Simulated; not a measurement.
System: zincblende MgO, space group F-43m, 2 atoms in the primitive cell. The cell is scaled uniformly. Computed with an electronic-structure code: PBE, built-in PAW set, no spin polarisation, no spin-orbit coupling, 13×13×13 k mesh, 420 eV cutoff, Fermi-Dirac smearing of 0.08 eV.

At a = 4.612 Å the lowest conduction level lies 3.48 eV (Γ) above the valence top at Γ.

How does this level move from a = 4.518 Å to a = 4.702 Å?

Answer. Γ falls by 0.66 eV. A straight line against ln V has a slope of −5.5 eV at Γ.

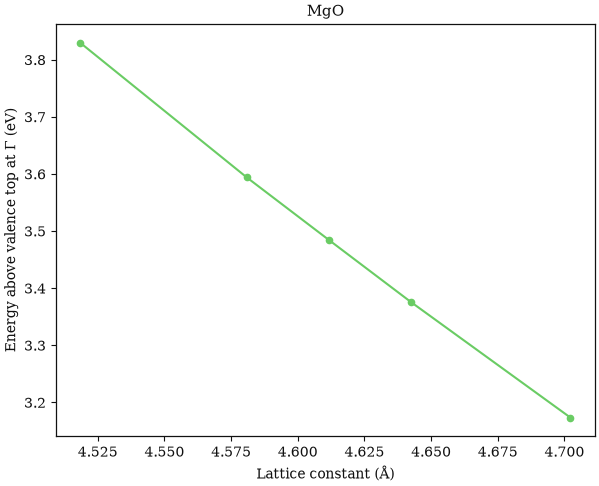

Lowest conduction level at Γ, counted from the valence-band top at Γ.

```csv
cell,Γ (eV),pressure (GPa)
a = 4.518 Å,3.83,8.0
a = 4.581 Å,3.59,2.5
a = 4.612 Å,3.48,0.0
a = 4.642 Å,3.38,−2.1
a = 4.702 Å,3.17,−5.9
```

LDA, GGA and most meta-GGA functionals understate gaps. The usual form of MgO is rocksalt.

Run times: 5 timed runs behind this (inputs of 2 atoms) took 2.5 to 11 s of wall time each (median 2.5 s), on one thread of Arm Neoverse V2. The hosts were shared, so the times are rough. The program was a development build.
